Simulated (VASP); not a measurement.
**A series of single points on PbTe**

System: PbTe (I4/mmm, 2 atoms in the cell).
Method: DFT, PBE, plane waves, PAW (VASP 6.6.1).

The 5 runs differ only in the geometry, by a strain of the cell at fixed fractional positions. Against run 3, the strain is εxx = η, εyy = η and εzz = −0.12 η. The structure was built on a prototype by a generator. The geometry comes from this level: r2SCAN (a point of a series of strains).

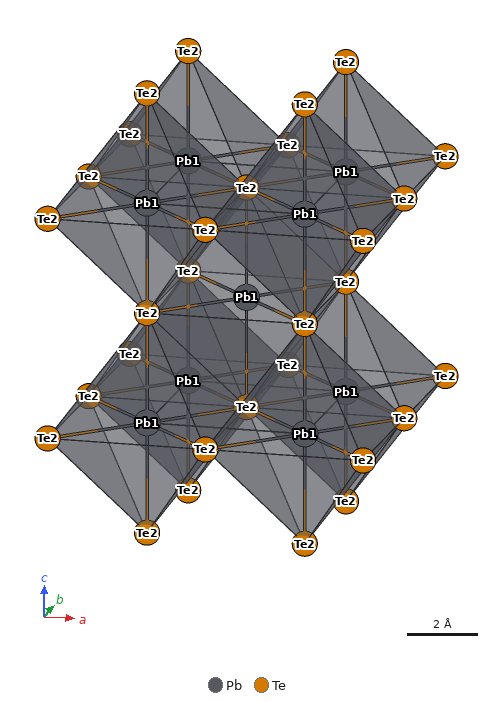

Figure 1. The structure of run 3 (polyhedral view of the cell 2 times as large as that of the calculation, set on its symmetry axes, seen slightly off an axis; polyhedra are completed across the faces of the cell; atoms are numbered from 1 in the order of the input).

### INCAR of run 3
```
ENCUT = 520.000000
SIGMA = 0.020000
EDIFF = 1.00e-07
GGA = PE
PREC = Accurate
IBRION = -1
ISIF = 2
ISMEAR = -1
NBANDS = 17
NELM = 120
NSW = 0
LASPH = .TRUE.
LCHARG = .FALSE.
LWAVE = .FALSE.
LREAL = .FALSE.
```

### KPOINTS of run 3
```
KPOINTS created by Atomic Simulation Environment
0
Gamma
8 8 8
0 0 0
```

### KPOINTS_OPT of run 3
```
special points
7
Reciprocal
0.0000000000 0.0000000000 0.0000000000 1
0.5000000000 0.0000000000 0.5000000000 1
0.6250000000 0.2500000000 0.6250000000 1
0.3750000000 0.3750000000 0.7500000000 1
0.5000000000 0.5000000000 0.5000000000 1
0.5000000000 0.2500000000 0.7500000000 1
0.0000000000 0.0000000000 0.5000000000 1
```

### POSCAR of run 3
```
Pb Te
 1.0000000000000000
     0.0000000000000000    3.3005152173000001    3.2638759271000000
     3.3005152173000001    0.0000000000000000    3.2638759271000000
     3.3005152173000001    3.3005152173000001    0.0000000000000000
 Pb  Te
   1   1
Cartesian
  0.0000000000000000  0.0000000000000000  0.0000000000000000
  3.3005152172999996  3.3005152172999996  3.2638759271000000
```

Command:
```bash
mpirun -np 1 vasp_std
```

Lattice vectors (Å) and fractional positions of run 3:
```
   0.000000    3.300515    3.263876
   3.300515    0.000000    3.263876
   3.300515    3.300515    0.000000
Pb  0.000000  0.000000  0.000000
Te  0.500000  0.500000  0.500000
```

Run 2 differs from it as follows:
```diff
-     0.0000000000000000    3.3005152173000001    3.2638759271000000
-     3.3005152173000001    0.0000000000000000    3.2638759271000000
-     3.3005152173000001    3.3005152173000001    0.0000000000000000
+     0.0000000000000000    3.2351584803000000    3.2712309490000000
+     3.2351584803000000    0.0000000000000000    3.2712309490000000
+     3.2351584803000000    3.2351584803000000    0.0000000000000000
-  3.3005152172999996  3.3005152172999996  3.2638759271000000
+  3.2351584803000000  3.2351584803000000  3.2712309490000009
```

### Results, with one run withheld

```csv
run,strain parameter η (%),"free energy per atom, from the lowest run given (meV)",pressure (GPa)
1,−4.9499,58.00,4.68
2,−1.9798,?,?
3,0.0000,0.00,−0.14
4,0.9907,4.44,−0.77
5,1.9818,12.88,−1.32
```

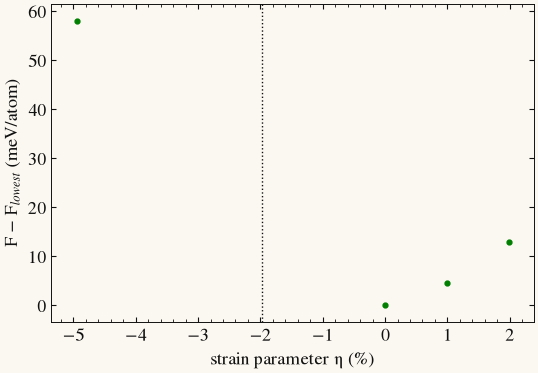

Figure 2. Free energy per atom of the runs given; the dotted line marks run 2.

What should run 2 give?

A quadratic polynomial in the coordinate, fitted to the 4 runs given, misses them by at most 0.38 meV per atom. With x = η + 0.4944, it reads F = 0.23207 − 1.3058 x + 2.6164 x² (meV per atom). At run 2 it gives 7.94 meV per atom, and the run itself gives 5.26. The fit has its minimum at η = −0.2449 %.

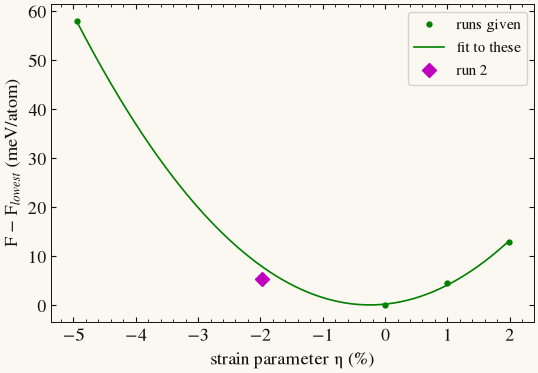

Figure 3. The fit and the withheld run.

### OSZICAR and lines of OUTCAR (run 2)
```
N       E                     dE             d eps       ncg     rms          rms(c)
DAV:   1     0.154182555576E+03    0.15418E+03   -0.92490E+03  2006   0.114E+03
DAV:   2     0.304996836996E+01   -0.15113E+03   -0.14640E+03  2120   0.293E+02
DAV:   3    -0.735274531221E+01   -0.10403E+02   -0.10349E+02  2647   0.843E+01
DAV:   4    -0.762820880440E+01   -0.27546E+00   -0.27533E+00  2535   0.154E+01
DAV:   5    -0.763867640354E+01   -0.10468E-01   -0.10467E-01  2925   0.266E+00    0.322E+00
DAV:   6    -0.751205684001E+01    0.12662E+00   -0.28056E-01  2909   0.366E+00    0.198E+00
DAV:   7    -0.750861572327E+01    0.34411E-02   -0.85134E-02  2490   0.139E+00    0.906E-01
[...]
       N       E                     dE             ncg
DAV:   1     0.426523926045E+04   -0.33869E+04      238
DAV:   2     0.318227304848E+04   -0.10830E+04      238
DAV:   3     0.310717629942E+04   -0.75097E+02      318
DAV:   4     0.310519068615E+04   -0.19856E+01      331
DAV:   5     0.310512113374E+04   -0.69552E-01      305
DAV:   6     0.310511627517E+04   -0.48586E-02      359
DAV:   7     0.310511624664E+04   -0.28536E-04      305
DAV:   8     0.310511624595E+04   -0.68237E-06      334
DAV:   9     0.310511624595E+04   -0.74770E-08      218
[... from OUTCAR:]
   NELECT =      20.0000    total number of electrons
 E-fermi :   5.8173
  free  energy   TOTEN  =        -7.5105506113 eV
  energy  without entropy=       -7.5105506112  energy(sigma->0) =       -7.51055061
```

Notes: Spin–orbit coupling is left out, which matters for Pb.

Cost: 5 timed runs behind this (PBE single point; inputs of 2 atoms) took 83 to 99 s of wall time each (median 88 s), on one MPI rank of Intel Xeon Platinum 8488C. The hosts were shared with other jobs, which can slow a run.
